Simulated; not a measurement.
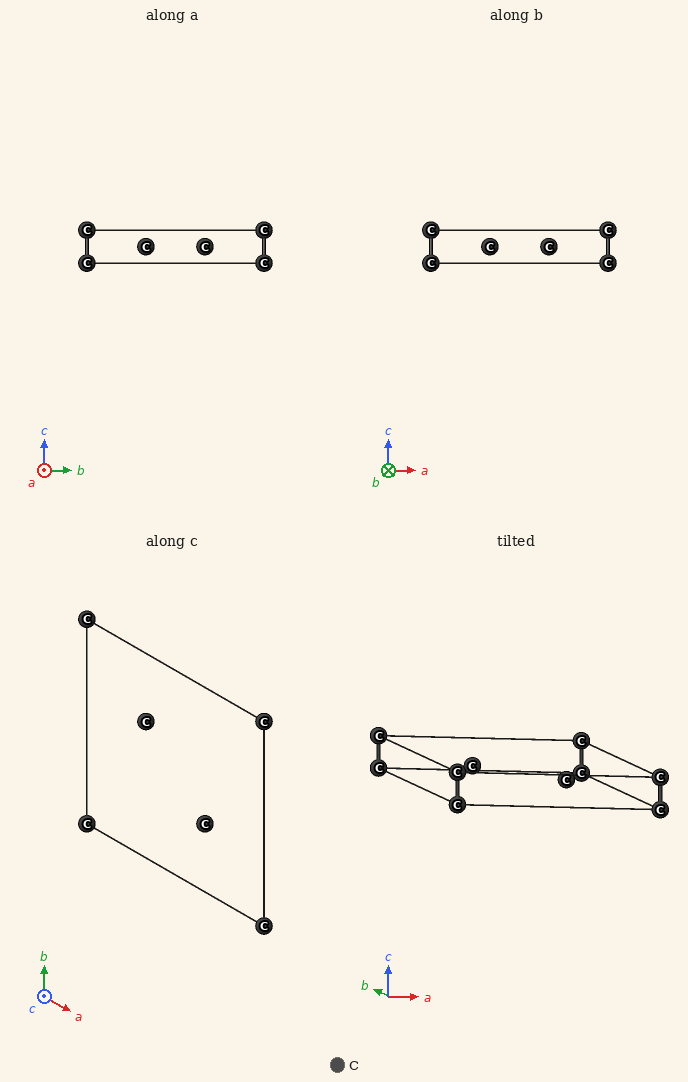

Ball-and-stick drawing of the structure, looking along the a axis, along the b axis, along the c axis and slightly off an axis. The edges of the conventional unit cell are marked.

Lattice parameters: a = 8.2906 Å, b = 8.2906 Å, c = 1.3373 Å, α = 90.000°, β = 90.000°, γ = 120.000°.

**Express the structure as a CIF with its space group and independent sites.**

```cif
data_structure
_symmetry_space_group_name_H-M 'P 6/m m m'
_symmetry_Int_Tables_number 191
_cell_length_a 8.2906
_cell_length_b 8.2906
_cell_length_c 1.3373
_cell_angle_alpha 90.000
_cell_angle_beta 90.000
_cell_angle_gamma 120.000
_cell_volume 79.60
loop_
_atom_site_label
_atom_site_type_symbol
_atom_site_symmetry_multiplicity
_atom_site_Wyckoff_symbol
_atom_site_fract_x
_atom_site_fract_y
_atom_site_fract_z
_atom_site_occupancy
C1 C 1 a 0.0000 0.0000 0.0000 1
C2 C 2 d 0.3333 0.6667 0.5000 1
```

It goes back to a structure type filled with this element by a generator (whether the element takes this form wasn't checked). Earlier steps of the study may have refined or changed the cell and positions. It went into a calculation with the program.

At this level of theory the cell isn't at rest (stretched, at -9 GPa), so its distances can differ from those at equilibrium, the more so the softer the solid.

Cost: the revPBE equation of state behind this (3 atoms in its input) took 1.1 s of wall time on 2 threads of Intel Xeon 6975P-C (Granite Rapids). The host was shared, so the time is rough. The program was a development build.
